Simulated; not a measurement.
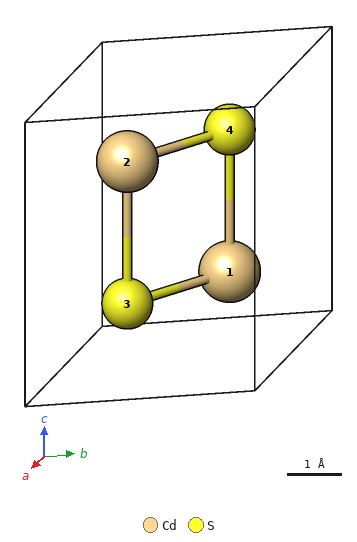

Fig. 1: The structure as given in the input (ball-and-stick view of the cell of the calculation, seen at an oblique angle; atoms are numbered from 1 in the order of the input). Near neighbours in the crystal (not all of them lie inside the picture): Cd has 5 S at 2.55 to 2.87 Å; S has 5 Cd at 2.55 to 2.87 Å.

## CdS: Wannier-function calculation

CdS (4 atoms in the cell), computed with DFT, PBE, plane waves, PAW, no spin polarisation.

The structure was built on a prototype by a generator. The geometry comes from this level: r2SCAN. It belongs to a series of runs on one base structure; here: loose tolerance. Figures and captions count atoms from 1; the log counts them from 0 in places.

## The program's output
```
scf.n_extra_bands = 6 over 26 filled bands (N_el = 52.0): the run solves 32 bands
Engine: dft, x86_64-unknown-linux-gnu
Pseudopotentials: kind: paw
Pseudopotential: Cd, paw, valence charge 20, recommended cutoff 420 eV (normal), Cd.paw
Pseudopotential: S, paw, valence charge 6, recommended cutoff 420 eV (normal), S.paw
Functional definition: PBE
  parameter kappa = 0.804
  parameter beta = 0.06672455060314922
  exchange = pbe_x(kappa = kappa, mu = beta*pi^2/3)
  correlation = pbe_c(beta = beta)
Crystal: 4 atoms, lattice volume = 96.748 Å³
Basis set: ecut = 420 eV, 1885 PW (Γ)
Bands: 32, of which v1, the nominal top of the filled ones, is band 26 counted from 1 (25 counted from 0)
Symmetry: 24 space group operations
Space group: P63/mmc (ITA 194), of the structure as read, at distance tolerance 4.6e-5 Å
k-points: 21 of 144
Non-local potential: Cd, projectors of the file, l = 0: 3, l = 1: 2, l = 2: 2, l = 3: 1
Non-local potential: S, projectors of the file, l = 0: 2, l = 1: 2, l = 2: 2
PAW form: soft (Blöchl's): semilocal exchange-correlation on the pseudo side does not see the compensation charge
PAW one-centre angular grid: Cd, 590 points (default); XC on 64 Gauss nodes
PAW one-centre angular grid: S, 110 points (default); XC on 64 Gauss nodes
Initial density: superposition of atomic densities (neutral atoms: chi_scale 0, normalization atom), corrected by the library's trained network
Initial wavefunctions: pseudopotential atomic-orbital guess
Functional: x = pbe(κ = 0.804, μ = 0.2195149727645171), c = pbe(β = 0.06672455060314922)
SCF iter   1: F=—  HF=-18315.287258 eV  |F-HF|=—  |Δ(HF+E_count)|=         —  Δρ=7.80e-4  dr2=7.00e-4  ethr=1.77e-3  ⟨swp⟩=4.6  Hψ=2259  notcnv=0  defer=84
preconditioner: auto → Resta (q_TF=auto, 2.460 Å⁻¹)  ε∞=4.8  [insulator: Δε(μ)=1.010 eV  Ē_g=11.597 eV  n_scr=22 (ndim 8)  ℏωp=22.7 eV  f_vac=0.132  ε∞_Penn≈4.8]
SCF iter   2: F=—  HF=-18315.288564 eV  |F-HF|=—  |Δ(HF+E_count)|=   1.31e-3  Δρ=3.60e-4  dr2=7.09e-5  ethr=1.35e-6  ⟨swp⟩=3.2  Hψ=1606  notcnv=0  defer=84
SCF iter   3: F=—  HF=-18315.288751 eV  |F-HF|=—  |Δ(HF+E_count)|=   1.86e-4  Δρ=1.48e-4  dr2=1.12e-5  ethr=1.36e-7  ⟨swp⟩=2.0  Hψ=1025  notcnv=0  defer=84
SCF iter   4: F=—  HF=-18315.288791 eV  |F-HF|=—  |Δ(HF+E_count)|=   4.06e-5  Δρ=2.59e-5  dr2=6.74e-7  ethr=2.16e-8  ⟨swp⟩=2.0  Hψ=1026  notcnv=0  defer=84
SCF iter   5: F=—  HF=-18315.288792 eV  |F-HF|=—  |Δ(HF+E_count)|=   1.02e-6  Δρ=1.08e-5  dr2=1.55e-7  ethr=1.30e-9  ⟨swp⟩=2.0  Hψ=1014  notcnv=0  defer=84
SCF iter   6: F=-18315.288793 eV  HF=-18315.288793 eV  |F-HF|=3.24e-8  |Δ(HF+E_count)|=   1.42e-7  Δρ=3.13e-6  dr2=1.47e-8  ethr=1.92e-10  ⟨swp⟩=7.3  Hψ=2293  notcnv=0
SCF 1 converged in 6 iterations: F = -18315.288793 eV  dr2 = 1.47e-8
  greatest PAW one-centre occupation: 1.000 electrons in one spin orbital (limit 2), on the Cd atom at site 1 (counted from 0), in its partial waves of l = 0
```

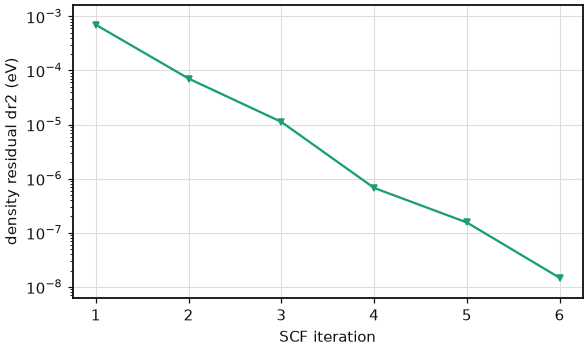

Fig. 2: Convergence of the self-consistent field: density residual dr2 against the SCF iteration. The residual falls at every step.

```
NSCF: frozen V_eff on 93 k-points
NSCF: frozen V_eff on 25 k-points
the Wannier pass solved 25 of the 144 points of its mesh, and has the states at the others by symmetry: states obtained by the crystal's operations at points that were solved too leave a residual of 4.29e-13 eV (read by the count's bands and the next), within 5.56e-6 eV
SCF converged after 6 iterations
Free energy (F): -18315.288793 eV
Harris-Foulkes:  -18315.288793 eV  (|F-HF|=3.24e-8)
Internal energy: -18315.288793 eV  (E = F + TS)
E sigma→0 (E₀):  -18315.288793 eV
Fermi energy:    7.314325 eV
--- Per-component energies (eV) ---
  E_band       = -996.556619
  E_kinetic    = 1223.076118
  E_local      = -7948.764164  (includes V_loc(G=0)·N_el)
  E_nonlocal   = 125.232222
  E_hartree    = 3656.796622
  E_xc         = -547.293509
  E_vxc        = -617.567165  (∫ρ·V_xc dr)
  E_paw        = -9368.453072  (= ΣΔE_a)
  E_vpaw       = -1092.125878  (= ΣTr[D̂ρ^β])
  E_aug_tail   = 0.000031  (compensation charges beyond the density's cutoff)
  E_ewald      = -5455.883040
  E_smearing   = -0.000000  (= −TS)
  E_closure    = -0.000000  (closes the sum)
  Σ components = -18315.288793   (vs F -18315.288793, Δ=0.00e0)
--- Band table (eV; the first three rows and the last of 21) ---
  k-point 0: bands = ["-94.1258", "-94.1257", "-55.2026", "-55.2026", "-55.2021", "-55.2021", "-55.1941", "-55.1927", "-5.1055", "-4.4114", "-0.4841", "-0.4841", "-0.4713", "-0.4713", "-0.1349", "-0.1349", "-0.1103", "0.0710", "0.0710", "0.7195", "3.6086", "6.0916", "6.0916", "6.9610", "7.0395", "7.0395", "8.3144", "8.3959", "12.9764", "12.9764", "14.4100", "14.4100"]
  k-point 1: bands = ["-94.1258", "-94.1257", "-55.2026", "-55.2026", "-55.2022", "-55.2022", "-55.1939", "-55.1929", "-4.9800", "-4.4787", "-0.4989", "-0.4989", "-0.4952", "-0.4952", "-0.1531", "-0.0844", "-0.0844", "0.0556", "0.0556", "0.3081", "4.2035", "6.0972", "6.2442", "6.2442", "6.9224", "6.9224", "8.8867", "9.6103", "12.8881", "12.8881", "13.8284", "13.8284"]
  k-point 2: bands = ["-94.1257", "-94.1257", "-55.2024", "-55.2024", "-55.2024", "-55.2024", "-55.1934", "-55.1934", "-4.7003", "-4.7003", "-0.5143", "-0.5143", "-0.5143", "-0.5143", "-0.1070", "-0.1070", "0.0011", "0.0011", "0.0011", "0.0011", "5.1298", "5.1298", "6.6002", "6.6002", "6.6002", "6.6002", "10.2101", "10.2101", "13.0936", "13.0936", "13.0936", "13.0936"]
  k-point 20: bands = ["-94.1257", "-94.1257", "-55.2026", "-55.2026", "-55.2025", "-55.2025", "-55.1933", "-55.1933", "-4.3968", "-4.3968", "-0.3641", "-0.3641", "-0.2321", "-0.2321", "-0.1298", "-0.1298", "-0.0749", "-0.0749", "0.3207", "0.3207", "3.0057", "3.0057", "4.6249", "4.6249", "7.3143", "7.3143", "12.1488", "12.1488", "12.9659", "12.9659", "14.0455", "14.0455"]
Wannier search: line search 1 of at most 1000: gauge-dependent spread (as the search counts it) 0.1681023 Å², largest recent change 1.4e-2 Å² and fall left 3.9e-4 Å² against conv_tol 1.0e-3 Å², 0 stops escaped
```

## File rho_z.tsv
```
# z_ang	rho[e/angstrom^3]
# format = dft-planar-average/11
# lattice	4.408529640	0.000000000	0.000000000
# lattice	-2.204264820	3.817898662	0.000000000
# lattice	0.000000000	0.000000000	5.748118186
# sites	4
# site	48	0.000000000	2.545265775	1.437029546
# site	48	2.204264820	1.272632887	4.311088639
# site	16	2.204264820	1.272632887	1.437029546
# site	16	0.000000000	2.545265775	4.311088639
0.000000	7.419974e-2
0.143703	8.007156e-2
0.287406	9.925544e-2
0.431109	1.368407e-1
0.574812	2.040768e-1
0.718515	3.226602e-1
0.862218	5.178169e-1
1.005921	7.925917e-1
1.149624	1.102187e0
1.293327	1.355218e0
1.437030	1.453894e0
1.580733	1.355218e0
1.724435	1.102187e0
1.868138	7.925917e-1
2.011841	5.178169e-1
2.155544	3.226602e-1
2.299247	2.040768e-1
2.442950	1.368407e-1
2.586653	9.925544e-2
2.730356	8.007156e-2
2.874059	7.419974e-2
3.017762	8.007156e-2
3.161465	9.925544e-2
3.305168	1.368407e-1
3.448871	2.040768e-1
3.592574	3.226602e-1
3.736277	5.178169e-1
3.879980	7.925917e-1
4.023683	1.102187e0
4.167386	1.355218e0
4.311089	1.453894e0
4.454792	1.355218e0
4.598495	1.102187e0
4.742198	7.925917e-1
4.885900	5.178169e-1
5.029603	3.226602e-1
5.173306	2.040768e-1
5.317009	1.368407e-1
5.460712	9.925544e-2
5.604415	8.007156e-2
```

## File v_z.tsv
```
# z_ang	v_es[eV]	v_tot[eV]
# format = dft-planar-average/11
# xc	pbe
# density_cutoff_ev	1680
# datasets	Cd=:simpson_from_first_knot:soft	S=:simpson_from_first_knot:soft
# lattice	4.408529640	0.000000000	0.000000000
# lattice	-2.204264820	3.817898662	0.000000000
# lattice	0.000000000	0.000000000	5.748118186
# sites	4
# site	48	0.000000000	2.545265775	1.437029546
# site	48	2.204264820	1.272632887	4.311088639
# site	16	2.204264820	1.272632887	1.437029546
# site	16	0.000000000	2.545265775	4.311088639
0.000000	1.115960e1	4.870822e0
0.143703	1.101813e1	4.710118e0
0.287406	1.057288e1	3.958683e0
0.431109	9.697479e0	2.372748e0
0.574812	8.249519e0	8.013143e-3
0.718515	6.256329e0	-2.983527e0
0.862218	4.020744e0	-6.172154e0
1.005921	2.028935e0	-9.033889e0
1.149624	6.072950e-1	-1.123051e1
1.293327	-2.099139e-1	-1.259958e1
1.437030	-4.776644e-1	-1.306625e1
1.580733	-2.099139e-1	-1.259958e1
1.724435	6.072950e-1	-1.123051e1
1.868138	2.028935e0	-9.033889e0
2.011841	4.020744e0	-6.172154e0
2.155544	6.256329e0	-2.983527e0
2.299247	8.249519e0	8.013143e-3
2.442950	9.697479e0	2.372748e0
2.586653	1.057288e1	3.958683e0
2.730356	1.101813e1	4.710118e0
2.874059	1.115960e1	4.870822e0
3.017762	1.101813e1	4.710118e0
3.161465	1.057288e1	3.958683e0
3.305168	9.697479e0	2.372748e0
3.448871	8.249519e0	8.013143e-3
3.592574	6.256329e0	-2.983527e0
3.736277	4.020744e0	-6.172154e0
3.879980	2.028935e0	-9.033889e0
4.023683	6.072950e-1	-1.123051e1
4.167386	-2.099139e-1	-1.259958e1
4.311089	-4.776644e-1	-1.306625e1
4.454792	-2.099139e-1	-1.259958e1
4.598495	6.072950e-1	-1.123051e1
4.742198	2.028935e0	-9.033889e0
4.885900	4.020744e0	-6.172154e0
5.029603	6.256329e0	-2.983527e0
5.173306	8.249519e0	8.013143e-3
5.317009	9.697479e0	2.372748e0
5.460712	1.057288e1	3.958683e0
5.604415	1.101813e1	4.710118e0
```

## File wannier.spreads.toml
```
omega_i_ang2 = 9.53919936029898
omega_d_ang2 = 0.005954276991531256
omega_od_ang2 = 0.09810479597273904
omega_total_ang2 = 9.64325843326325
least_projectability = 0.7871271130848158
b_vectors_match_mmn = true
n_iter = 15
converged = true
rejected_fitted_steps = 1

[[wannier]]
r = [2.204264818054281, 1.2863897291952227, 4.311088639135556]
spread = 0.6904968347582283

[[wannier]]
r = [-0.000000031979676113463016, 2.5315089327688187, 1.4370295463734044]
spread = 0.6904968347958249

[[wannier]]
r = [0.000000031710013051732827, 2.5590806847306515, 1.4370295463941638]
spread = 0.690497062209662

[[wannier]]
r = [2.204264822354683, 1.258817977263142, 4.3110886391099354]
spread = 0.6904970622728435

[[wannier]]
r = [-0.10519409241162678, 2.4845334121333678, 1.4370295463701084]
spread = 1.1468783188844185

[[wannier]]
r = [2.3094589127323135, 1.3333652499684103, 4.311088639156495]
spread = 1.1468783203546025

[[wannier]]
r = [2.099070727764987, 1.3333652499492277, 4.311088639133662]
spread = 1.1468783208489803

[[wannier]]
r = [0.10519409257545462, 2.484533411887667, 1.437029546374366]
spread = 1.1468783229104265

[[wannier]]
r = [-0.00000000021024367269655658, 2.666735920392403, 1.437029546387161]
spread = 1.1468786779460753

[[wannier]]
r = [2.2042648202867126, 1.151162741566176, 4.311088639111943]
spread = 1.1468786782809524

[[curvature_check]]
after_line_search = 9
omega_tilde_before_ang2 = 0.14738138086224534
krylov_steps = 32
lowest_ritz_value_ang2 = -0.08663451592807674
residual_ang2 = 5.916878526363601e-18
settled = true
first_negative_step = 2
curvature_along_ang2 = -0.08662703675038555
angle_rad = 0.7906335523224446
omega_tilde_after_ang2 = 0.11728518611245183
outcome = "escaped"

[[curvature_check]]
after_line_search = 15
omega_tilde_before_ang2 = 0.10405907296427029
krylov_steps = 32
lowest_ritz_value_ang2 = -4.8623748310206525e-8
residual_ang2 = 3.5170028501681697e-19
settled = true
first_negative_step = 7
curvature_along_ang2 = -4.8623748310206545e-8
angle_rad = 0.0
omega_tilde_lowest_ang2 = 0.10405907296427029
outcome = "no-descent"
```

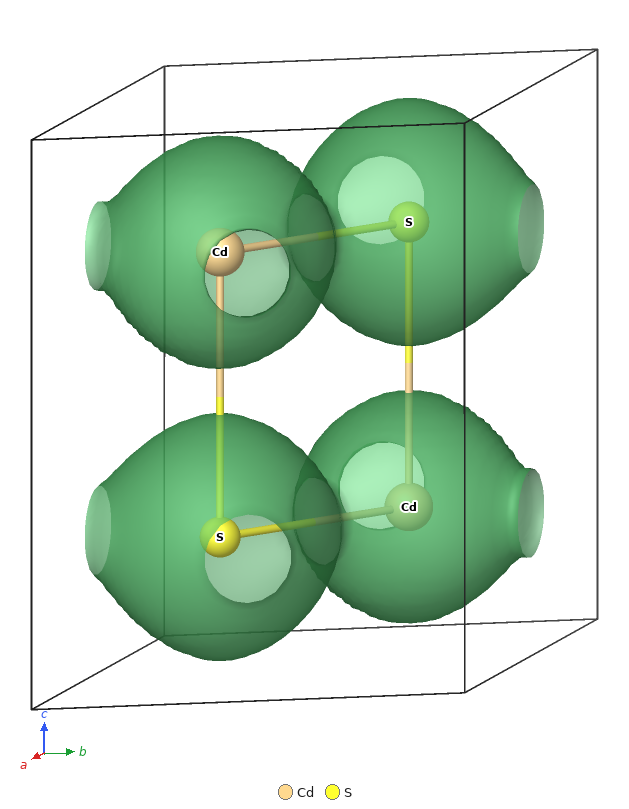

Fig. 3: Isosurface of the valence charge density (pseudo) at 0.3 e/Å³ (green), seen slightly off an axis. Sticks mark near contacts. The outline is the cell set on symmetry axes. At this value the density is joined into sheets; it holds about 85 % of the electrons treated as valence (semicore included). It is pinched off along the Cd–S (2.87 Å) contacts. On the grid the lowest density along these lines, outside the cores, is 0.4 e/Å³ (Cd–S, 2.55 Å) and 0.21 e/Å³ (Cd–S, 2.87 Å). In a PAW calculation such maps are meaningful between the atoms, not at the nuclei.

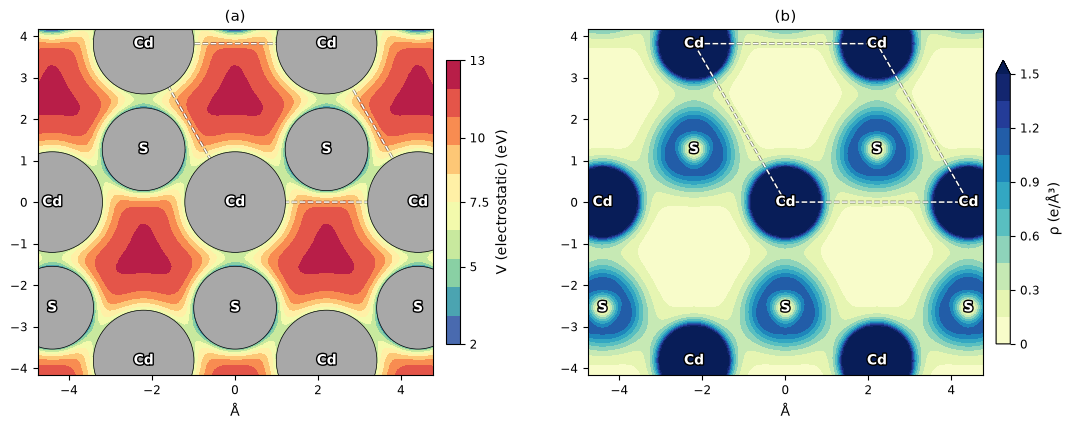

Fig. 4: (a) electrostatic potential (local pseudopotential plus Hartree) felt by an electron; (b) valence charge density (pseudo) on the (001) plane of the conventional cell. Grey discs, where drawn, cover atomic cores. Atoms in the plane: Cd and S. Cd–S (2.55 Å): ρ is about 0.4 e/Å³ halfway. Away from the nuclei the density in this plane falls to 0.01 e/Å³ at its lowest. Outside the cores the potential energy rises away from the atoms and is highest about 2.5 Å from the nearest atoms; outside the discs it spans about 9 eV, and its zero is arbitrary.

The run was set up as follows.

## Input file
```yaml
crystal:
  lattice:
    - [4.4085296404, 0.0, 0.0]
    - [-2.2042648202, 3.817898662, 0.0]
    - [0.0, 0.0, 5.7481181855]
  atoms:
    - { symbol: Cd, position: [0.3333333333, 0.6666666667, 0.25] }
    - { symbol: Cd, position: [0.6666666667, 0.3333333333, 0.75] }
    - { symbol: S, position: [0.6666666667, 0.3333333333, 0.25] }
    - { symbol: S, position: [0.3333333333, 0.6666666667, 0.75] }
kpoints:
  mp_grid: { grid: [6, 6, 4] }
  band_path:
    path:
      - [[0.0, 0.0, 0.0], [0.5, 4.173064591008e-17, 0.0], [0.3333333333333, 0.3333333333333, 0.0], [0.0, 0.0, 0.0], [0.0, 0.0, 0.5], [0.5, 4.173064591008e-17, 0.5], [0.3333333333333, 0.3333333333333, 0.5], [0.0, 0.0, 0.5]]
      - [[0.5, 4.173064591008e-17, 0.5], [0.5, 4.173064591008e-17, 0.0]]
      - [[0.3333333333333, 0.3333333333333, 0.5], [0.3333333333333, 0.3333333333333, 0.0]]
    npoints: 10
hamiltonian:
  xc: pbe
scf:
  occupations: { method: fixed }
  n_extra_bands: 6
output:
  forces: false
  stress: false
  eigenvalues: true
  wannier:
    kmesh: [6, 6, 4]
    projections: [{ species: Cd, l: d, shell: 4 }]
    minimise: true
    write_hr: true
    conv_tol: 0.001
    max_iter: 1000
  write_density: true
  write_potential: true
  elf: true
  volumetric_format: npy
```

## File wannier.win
```
! dft wannier90 interface
! projections by site (counted from 0) and shell: 0 4D, 1 4D
! states of the run's bands (counted from 1): 11-20
! their least projectability: 0.7871
num_bands = 10
num_wann  = 10
num_iter  = 2000
conv_tol = 1e-3
conv_window = 5
guiding_centres = true
write_hr = true

begin unit_cell_cart
Ang
        4.408529640444412                      0.0                      0.0
       -2.204264820222206       3.8178986619615385                      0.0
                      0.0                      0.0             5.7481181855
end unit_cell_cart

begin atoms_frac
Cd        0.3333333333333333       0.6666666666666666                     0.25
Cd        0.6666666666666666       0.3333333333333333                     0.75
S         0.6666666666666666       0.3333333333333333                     0.25
S         0.3333333333333333       0.6666666666666666                     0.75
end atoms_frac

mp_grid = 6 6 4
```

Run as:
```bash
dft run input.yaml --threads 4 --pin off --max-ram 3686MiB --backend cpu --events-out ev --progress --plain --runs-dir out
```

## Key numbers

```json
{"quantity": "outcome", "value": "converged"}
{"quantity": "space group (tolerance 0.01 Å)", "value": "P6₃/mmc (194)"}
{"quantity": "electrons treated", "value": "52"}
{"quantity": "free energy", "value": "−18315.2888 eV"}
{"quantity": "total spread of the Wannier functions", "value": "9.643 Å²"}
{"quantity": "Fermi energy", "value": "7.314 eV"}
{"quantity": "gap on the k-point mesh", "value": "1.00 eV"}
{"quantity": "hardware", "value": "4 threads of AMD EPYC (Zen 3), 189 GiB of memory available, shared host"}
{"quantity": "wall time", "value": "20 s (CPU time 24 s)"}
{"quantity": "peak memory", "value": "0.46 GiB"}
```

## Remarks

Settings noted for this run: loose tolerance.
